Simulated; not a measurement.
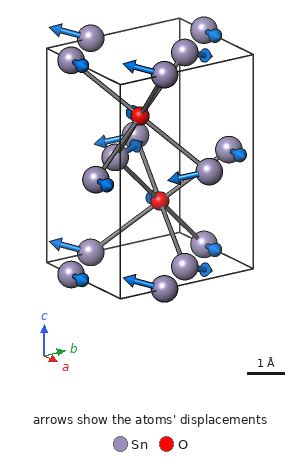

Normal modes of solid Sn3O (a generated structure) at 1.02 times its rest volume, space group P6₃22 (No. 182), at the zone centre. The optical levels lie at 145i, 134i (×2), 43i (×2), 30 (×2), 43 (×2), 63 (×2), 74, 75, 76, 77 (×2), 102, 122 (×2), 148, 160 cm⁻¹. One mode is drawn. The blue arrows are the displacements of the atoms (eigenvector over the root of the mass), of arbitrary overall length and sign. The picture is a ball-and-stick view of the cell of the calculation, seen slightly off an axis.

Level of theory: DFT PBEsol, scalar-relativistic, plane waves, PAW. Set-up: plane-wave cutoff 420 eV; k-point mesh 6 × 6 × 6; occupations fermi dirac; smearing width 0.15 eV; no spin polarisation.

The frequencies depend somewhat on the k-mesh and the smearing.

Question: To which level does it belong?

Answer: The level at 77 cm⁻¹. This is the E₁ mode (doubly degenerate; one member of the set is drawn), optical level 10 of 14, counted from below (3 lower levels are imaginary, so the structure is unstable), infrared- and Raman-active by symmetry. The kinetic energy is shared as Sn 97 %, O 3 %. In this calculation the crystal has no gap, so free carriers would screen its infrared response.

The PBEsol phonon run behind this took 5.7 min of wall time on 2 threads of virtual AMD Turin (Zen 5), with a peak memory of 3.7 GiB. Launch command: `dft run input.yaml --threads 2 --pin off --max-ram 6144MiB --backend cpu --events-out ev --progress --plain --runs-dir out`. The host was shared, and the program was a development build.
